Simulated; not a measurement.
**Residual resistivity of an alloy: Ag(111) with 4 layers of random Ag-Au, 2x2**

Aim: the residual resistivity of a random alloy, from Ag(111) with 4 layers of random Ag-Au, 2x2 and longer regions.

Method: plane-wave DFT, PBE, PAW files; ballistic transport by layer matching (Landauer), zero bias; PAW set soft_1.

### Step 1. Set-up

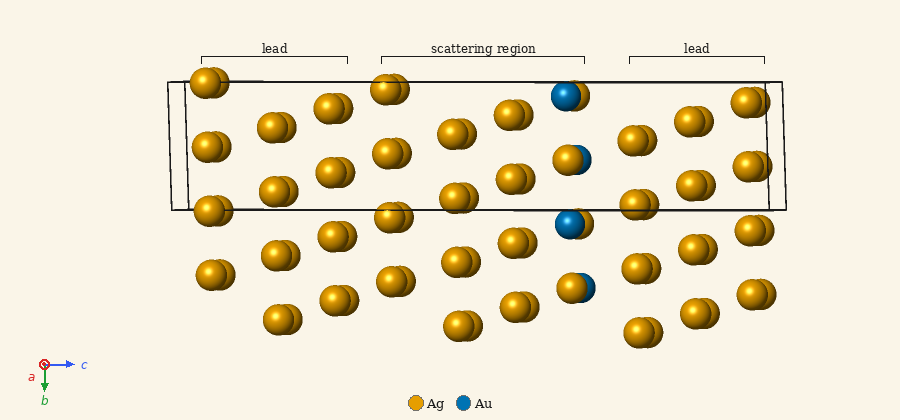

Start, viewed from the side, with the c axis across the page; silver orange, gold blue. 1×2×1 cells are drawn.

The cell holds 40 atoms: 38 Ag and 2 Au. Its edges and angles: a = 5.779 Å, b = 5.779 Å, c = 23.651 Å, α = 93.5°, β = 86.5°, γ = 120.0°. It derives from Ag. Regions: lead, 24 atoms (24 Ag); scattering region, 16 atoms (14 Ag and 2 Au). The structure is stacked along c, and the current runs across the ab planes.

### Step 2. With 4 alloy layers

In 4 layers a share of 0.125 of the sites is given to Au at random. The layers about the cell's end stay perfect and serve as the lead. Energies from -0.05 to 0.05 eV in steps of 0.05 eV are too few for the program's thermal sum, so it prints no conductance; for a metal the transmission near the Fermi level serves, at a fraction of the cost.

Input file input.yaml:

```yaml
crystal:
  lattice:
    - [5.7787594586, 0.0, 0.0]
    - [-2.8893797293, 5.0045524935, 0.0]
    - [1.4446898646, -0.8340920822, 23.5916866996]
  atoms:
    - { symbol: Ag, position: [0.9916666667, 0.0083333333, 0.05] }
    - { symbol: Ag, position: [0.9916666667, 0.5083333333, 0.05] }
    - { symbol: Ag, position: [0.4916666667, 0.0083333333, 0.05] }
    - { symbol: Ag, position: [0.4916666667, 0.5083333333, 0.05] }
    - { symbol: Ag, position: [0.1416666667, 0.3583333333, 0.15] }
    - { symbol: Ag, position: [0.1416666667, 0.8583333333, 0.15] }
    - { symbol: Ag, position: [0.6416666667, 0.3583333333, 0.15] }
    - { symbol: Ag, position: [0.6416666667, 0.8583333333, 0.15] }
    - { symbol: Ag, position: [0.2916666667, 0.2083333333, 0.25] }
    - { symbol: Ag, position: [0.2916666667, 0.7083333333, 0.25] }
    - { symbol: Ag, position: [0.7916666667, 0.2083333333, 0.25] }
    - { symbol: Ag, position: [0.7916666667, 0.7083333333, 0.25] }
    - { symbol: Ag, position: [0.9416666667, 0.0583333333, 0.35] }
    - { symbol: Ag, position: [0.9416666667, 0.5583333333, 0.35] }
    - { symbol: Ag, position: [0.4416666667, 0.0583333333, 0.35] }
    - { symbol: Ag, position: [0.4416666667, 0.5583333333, 0.35] }
    - { symbol: Ag, position: [0.0916666667, 0.4083333333, 0.45] }
    - { symbol: Ag, position: [0.0916666667, 0.9083333333, 0.45] }
    - { symbol: Ag, position: [0.5916666667, 0.4083333333, 0.45] }
    - { symbol: Ag, position: [0.5916666667, 0.9083333333, 0.45] }
    - { symbol: Ag, position: [0.2416666667, 0.2583333333, 0.55] }
    - { symbol: Ag, position: [0.2416666667, 0.7583333333, 0.55] }
    - { symbol: Ag, position: [0.7416666667, 0.2583333333, 0.55] }
    - { symbol: Ag, position: [0.7416666667, 0.7583333333, 0.55] }
    - { symbol: Au, position: [0.8916666667, 0.1083333333, 0.65] }
    - { symbol: Ag, position: [0.8916666667, 0.6083333333, 0.65] }
    - { symbol: Ag, position: [0.3916666667, 0.1083333333, 0.65] }
    - { symbol: Au, position: [0.3916666667, 0.6083333333, 0.65] }
    - { symbol: Ag, position: [0.0416666667, 0.4583333333, 0.75] }
    - { symbol: Ag, position: [0.0416666667, 0.9583333333, 0.75] }
    - { symbol: Ag, position: [0.5416666667, 0.4583333333, 0.75] }
    - { symbol: Ag, position: [0.5416666667, 0.9583333333, 0.75] }
    - { symbol: Ag, position: [0.1916666667, 0.3083333333, 0.85] }
    - { symbol: Ag, position: [0.1916666667, 0.8083333333, 0.85] }
    - { symbol: Ag, position: [0.6916666667, 0.3083333333, 0.85] }
    - { symbol: Ag, position: [0.6916666667, 0.8083333333, 0.85] }
    - { symbol: Ag, position: [0.8416666667, 0.1583333333, 0.95] }
    - { symbol: Ag, position: [0.8416666667, 0.6583333333, 0.95] }
    - { symbol: Ag, position: [0.3416666667, 0.1583333333, 0.95] }
    - { symbol: Ag, position: [0.3416666667, 0.6583333333, 0.95] }
kpoints:
  mp_grid: { grid: [4, 4, 1] }
hamiltonian:
  xc: pbe
  pseudopotentials: { kind: paw, paw: { folder: soft_1 } }
scf:
  occupations: { method: fermi_dirac, width: 0.1 }
output:
  transmission: { leads: [[0, 4]], kmesh: [8, 8], e_range: [-0.05, 0.05], de: 0.05 }
  write_potential: true
  write_density: true
  volumetric_format: npy
```

The run is started by

```sh
$ dft run input.yaml --threads 4 --pin off --max-ram 15360MiB --backend cpu --events-out ev --progress --plain --runs-dir out
```

Numbers of over 12 decimals in the logs are rounded to 6 here.

Output:

```text
Engine: dft, aarch64-unknown-linux-gnu
Pseudopotentials: kind: paw
Pseudopotential: Ag, paw, valence charge 19, recommended cutoff 420 eV (normal), soft_1/Ag.paw
Pseudopotential: Au, paw, valence charge 19, recommended cutoff 420 eV (normal), soft_1/Au.paw
Functional definition: PBE
  parameter kappa = 0.804
  parameter beta = 0.066725
  exchange = pbe_x(kappa = kappa, mu = beta*pi^2/3)
  correlation = pbe_c(beta = beta)
Crystal: 40 atoms, lattice volume = 682.274 Å³
Basis set: ecut = 420 eV, 13363 PW (Γ)
Bands: 456, of which v1, the nominal top of the filled ones, is band 380 counted from 1 (379 counted from 0)
Symmetry: 8 space group operations
Space group: P2/m (ITA 10), of the structure as read, at distance tolerance 8.8e-5 Å
k-points: 7 of 16
Non-local potential: Ag, projectors of the file, l = 0: 3, l = 1: 2, l = 2: 2, l = 3: 1
Non-local potential: Au, projectors of the file, l = 0: 3, l = 1: 2, l = 2: 2, l = 3: 1
PAW form: soft (Blöchl's): semilocal exchange-correlation on the pseudo side does not see the compensation charge
PAW one-centre angular grid: Ag, 590 points (default); XC on 64 Gauss nodes
PAW one-centre angular grid: Au, 590 points (default); XC on 64 Gauss nodes
Initial density: superposition of atomic densities (chi_scale 0.1, normalization cell, long waves of neutral atoms (reshape's long-wave potential 5.57 eV rms, cloud 2.81 Å wide))
Initial wavefunctions: pseudopotential atomic-orbital guess
Functional: x = pbe(κ = 0.804, μ = 0.219515), c = pbe(β = 0.066725)
SCF iter   1: F=—  HF=-314781.590585 eV  |F-HF|=—  |Δ(HF+E_count)|=         —  Δρ=1.70e-1  dr2=1.16e3  ethr=3.10e-3  ⟨swp⟩=4.0  Hψ=9525  notcnv=0  defer=63
preconditioner: auto → Kerker (q_TF=auto, 2.778 Å⁻¹)  [metal: Δε(μ)=0.023 eV  Ē_g=10.445 eV  σ=0.100 eV  W_gap=0.06  n_scr=260 (ndim 8)  ℏωp=29.8 eV  f_vac=0.000  D(μ)=17.01/eV (n_scr^D=92)]
SCF iter   2: F=—  HF=-314757.155591 eV  |F-HF|=—  |Δ(HF+E_count)|=    2.44e1  Δρ=9.40e-2  dr2=3.71e2  ethr=3.10e-3  ⟨swp⟩=2.0  Hψ=5421  notcnv=0  defer=368
SCF iter   3: F=—  HF=-314747.177690 eV  |F-HF|=—  |Δ(HF+E_count)|=    9.98e0  Δρ=2.31e-2  dr2=2.72e1  ethr=3.10e-3  ⟨swp⟩=2.7  Hψ=7219  notcnv=0  defer=364
SCF iter   4: F=—  HF=-314746.290243 eV  |F-HF|=—  |Δ(HF+E_count)|=   8.87e-1  Δρ=1.38e-2  dr2=1.73e1  ethr=3.10e-3  ⟨swp⟩=1.0  Hψ=3675  notcnv=0  defer=364
SCF iter   5: F=—  HF=-314745.451496 eV  |F-HF|=—  |Δ(HF+E_count)|=   8.39e-1  Δρ=6.87e-3  dr2=5.06e0  ethr=2.27e-3  ⟨swp⟩=2.4  Hψ=2950  notcnv=0  defer=365
SCF iter   6: F=—  HF=-314745.277879 eV  |F-HF|=—  |Δ(HF+E_count)|=   1.74e-1  Δρ=4.19e-3  dr2=1.37e0  ethr=6.66e-4  ⟨swp⟩=1.3  Hψ=3684  notcnv=0  defer=373
SCF iter   7: F=—  HF=-314745.213261 eV  |F-HF|=—  |Δ(HF+E_count)|=   6.46e-2  Δρ=1.82e-3  dr2=1.94e-1  ethr=1.80e-4  ⟨swp⟩=1.4  Hψ=2823  notcnv=0  defer=373
SCF iter   8: F=—  HF=-314745.203767 eV  |F-HF|=—  |Δ(HF+E_count)|=   9.49e-3  Δρ=5.32e-4  dr2=2.09e-2  ethr=2.55e-5  ⟨swp⟩=1.3  Hψ=3433  notcnv=0  defer=373
SCF iter   9: F=—  HF=-314745.202967 eV  |F-HF|=—  |Δ(HF+E_count)|=   7.99e-4  Δρ=1.41e-4  dr2=1.22e-3  ethr=2.75e-6  ⟨swp⟩=2.3  Hψ=3699  notcnv=0  defer=373
SCF iter  10: F=—  HF=-314745.202860 eV  |F-HF|=—  |Δ(HF+E_count)|=   1.07e-4  Δρ=7.41e-5  dr2=3.36e-4  ethr=1.61e-7  ⟨swp⟩=2.0  Hψ=4200  notcnv=0  defer=373
SCF iter  11: F=—  HF=-314745.202766 eV  |F-HF|=—  |Δ(HF+E_count)|=   9.41e-5  Δρ=2.16e-5  dr2=1.54e-5  ethr=4.42e-8  ⟨swp⟩=1.7  Hψ=3286  notcnv=0  defer=373
SCF iter  12: F=—  HF=-314745.201972 eV  |F-HF|=—  |Δ(HF+E_count)|=   7.94e-4  Δρ=5.41e-6  dr2=1.11e-6  ethr=2.03e-9  ⟨swp⟩=2.0  Hψ=3432  notcnv=0  defer=373
SCF iter  13: F=—  HF=-314745.201972 eV  |F-HF|=—  |Δ(HF+E_count)|=   5.37e-8  Δρ=1.92e-6  dr2=1.07e-7  ethr=1.46e-10  ⟨swp⟩=1.6  Hψ=3103  notcnv=0  defer=373
SCF iter  14: F=-314745.201972 eV  HF=-314745.201972 eV  |F-HF|=1.92e-8  |Δ(HF+E_count)|=   8.85e-9  Δρ=8.78e-7  dr2=1.99e-8  ethr=1.32e-11  ⟨swp⟩=9.9  Hψ=12665  notcnv=0
SCF 1 converged in 14 iterations: F = -314745.201972 eV  dr2 = 1.99e-8
  greatest PAW one-centre occupation: 1.001 electrons in one spin orbital (limit 2), on the Ag atom at site 6 (counted from 0), in its partial waves of l = 0
transmission: 63 of 630 steps passed
transmission: 126 of 630 steps passed
[...]
transmission: 630 of 630 steps passed
SCF converged after 14 iterations
Free energy (F): -314745.201972 eV
Harris-Foulkes:  -314745.201972 eV  (|F-HF|=1.92e-8)
Internal energy: -314744.766444 eV  (E = F + TS)
E sigma→0 (E₀):  -314744.984208 eV
Entropy (-TS):   -0.435528 eV (-10.888 meV/atom)
Fermi energy:    17.391662 eV
--- Per-component energies (eV) ---
  E_band       = -9400.215919
  E_kinetic    = 18935.789473
  E_local      = -82598.665255  (includes V_loc(G=0)·N_el)
  E_nonlocal   = 1398.618849
  E_hartree    = 40418.295529
  E_xc         = -6481.844530
  E_vxc        = -8183.175501  (∫ρ·V_xc dr)
  E_paw        = -169764.047864  (= ΣΔE_a)
  E_vpaw       = -19789.399199  (= ΣTr[D̂ρ^β])
  E_aug_tail   = 0.017826  (compensation charges beyond the density's cutoff)
  E_ewald      = -116652.930473
  E_smearing   = -0.435528  (= −TS)
  E_closure    = -0.000000  (closes the sum)
  Σ components = -314745.201972   (vs F -314745.201972, Δ=0.00e0)
--- Band table (eV; the first three rows and the last of 7) ---
  k-point 0: bands = [... 376 lower, 17.5354, 17.8425, 17.8642, 17.9043, 17.9194, 18.1641, 18.2155, 18.3844, ... 72 higher]
  k-point 1: bands = [... 376 lower, 16.9870, 17.0142, 17.1187, 17.2592, 17.2928, 17.4426, 17.6877, 17.8704, ... 72 higher]
  k-point 2: bands = [... 376 lower, 16.9659, 16.9659, 17.1459, 17.1459, 17.4965, 17.4965, 17.7695, 17.7695, ... 72 higher]
  k-point 6: bands = [... 376 lower, 17.0028, 17.0222, 17.0338, 17.1313, 17.7248, 17.7396, 17.7648, 17.7866, ... 72 higher]
--- Transmission ---
  basis      : 253 plane waves across, 30 finite elements along
  points     : 21, standing for a mesh of 8 x 8
  energies   : 3 from -0.050000 to 0.050000 eV about the Fermi level, 0.050000 eV apart; the leads are filled to 0.000000 eV, and channels, transmission and decay are at 0.000000 eV
  crystal 0  : Ag4, at the sites [0, 4], period 2.3592 Å, over 21.23 Å; its Hamiltonian steps by up to 1.7 meV
    offset         : up to 0.0000 Å between an atom of the period and one for which it stands
    channels       : 3.234375e0 a spin
    conductance    : none, the energies end too early or step too widely for 300 K: set another output.transmission.e_range or a lower de, or, where they end at an eighth of basis.ecutwfc, a higher one
  junction   : crystal 0 to crystal 0, 4.02 to 25.25 Å
    transmission   : 3.140182e0 a spin
    conductance    : none, the energies end too early or step too widely for 300 K: set another output.transmission.e_range or a lower de, or, where they end at an eighth of basis.ecutwfc, a higher one
```

Elapsed: 5.4 min, on 4 threads of Arm Neoverse V1, shared host; peak memory 5.4 GiB; 18 min of CPU time.

This step gave:

* free energy: -314745.2020 eV
* energy at zero smearing: -314744.9842 eV
* Fermi energy: 17.39 eV
* cell area: 28.92 Å²
* transmission per spin nearest the Fermi level: 3.140
* open channels per spin nearest the Fermi level: 3.234
* step of the lead's potential: 1.7 meV

Per spin. Transmission, zone mean against energy, zero at the Fermi level:

```csv
energy (eV),"transmission, zone mean"
-0.0500,3.13
0.0000,3.14
0.0500,3.14
```

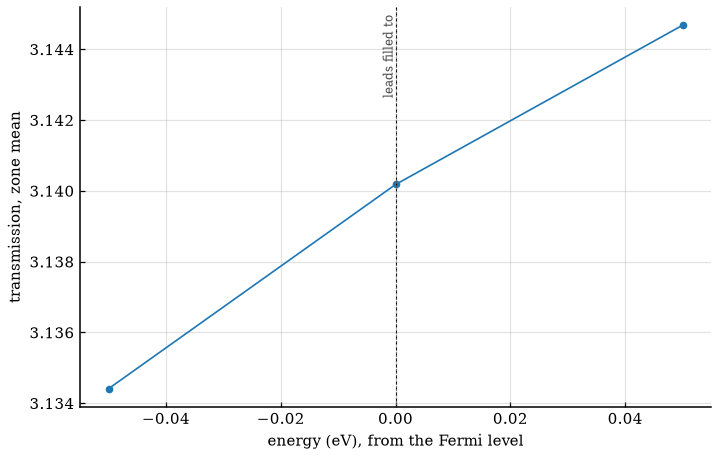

Transmission, zone mean against energy.

Per spin. The open channels, zone mean, lead stays at 3.23 for energy from -0.05 to 0.05 eV.

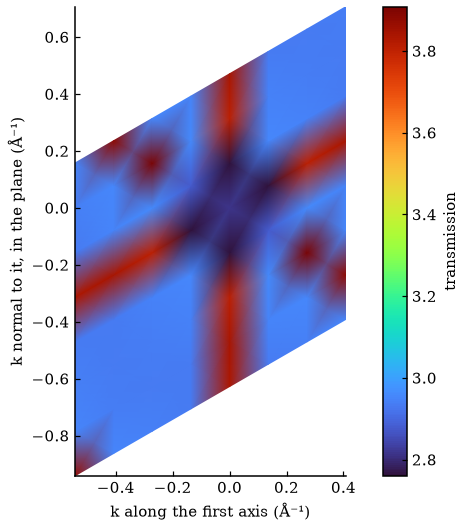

Transmission over k1 and k2. At 0.0000 eV from the Fermi level.

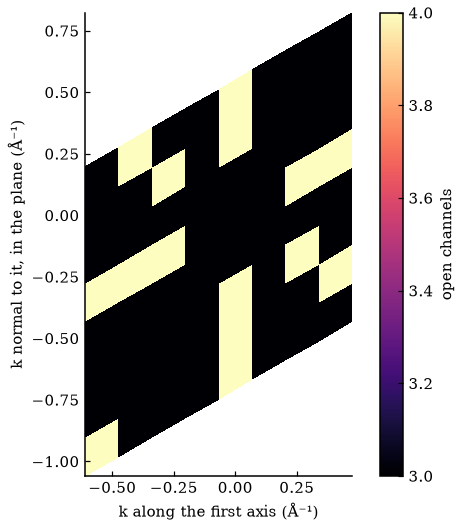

Open channels over k1 and k2. At 0.0000 eV from the Fermi level.

Over the solved energies the transmission per spin lies between 3.13 and 3.14, out of 3.23 channels of the lead on average (up to 3.23).

(Part 1 of 2 ends here.)

[Logs are printed without paths, hosts, clocks, repeated set-up lines and the standing remarks that a program may print on its own settings, such as how far it seeks lower states.]

[Hosts, paths, dates, database ids (printed as entryN), source tags and the programs' standing remarks are cut or masked in the printed files.]
